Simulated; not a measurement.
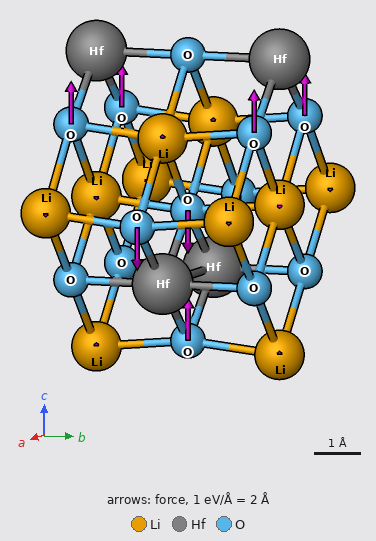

Starting geometry of a crystal of Li2HfO3 (built on the Li2TiO3-71 type type) with the computed forces as purple arrows. A ball-and-stick model of the atoms within 4.2 Å of the atom that moves most (axes of the conventional cell (2 times the calculation's cell)), seen slightly off an axis. Lengths and directions refer to the drawn axes.

Theory: DFT, PBEsol, plane waves, PAW. (plane-wave cutoff 420 eV; k-point mesh 8 × 8 × 8; occupations fermi dirac; smearing width 0.03 eV; no spin polarisation; cell and atoms relaxed; force threshold 0.01 eV/Å; at most 120 steps)

**Is this structure relaxed? If not, where do the atoms go?**

It isn't relaxed: the largest force vector, on O atoms, is 0.48 eV/Å. Measured relative to the changing cell, the final displacements run against the starting forces (cosine between the two patterns −0.96). The largest moves relative to the cell, 0.052 Å, are those of O atoms. By element the largest moves are O 0.052 Å, Li 0.020 Å. Hf stays in place. Cell: a 3.146 → 3.100 Å (−1.5 %), b 4.256 → 4.137 Å (−2.8 %), c 9.684 → 9.141 Å (−5.6 %). Volume −9.6 %. Near-neighbour distances that change, for instance: Hf–Li 3.196 → 2.996 Å, Li–O 2.365 → 2.223 Å, Hf–Li 3.116 → 3.027 Å, Li–O 2.277 → 2.209 Å. Bond angles that change, for instance: Li–O–Li 83.4° → 88.4°, O–Li–O 83.4° → 88.4°, O–Li–O 94.6° → 91.3°. The space group stays Immm (No. 71). After 7 accepted moves (9 points after the start) the energy has fallen by 35.8 meV per atom. Largest force component: 0.48 eV/Å at the start, 0.0031 eV/Å at the end. The pressure goes from −10.85 to 0.00 GPa. At 2 points the geometry stayed and the basis and grid were re-selected for the new cell (energy shift of 2.5 meV per atom at most each time). The run took 2.4 min on 2 threads of Intel(R) Xeon(R) Processor @ 2.50GHz (Skylake/Cascade Lake), with other jobs on the host, peak memory 0.54 GiB.
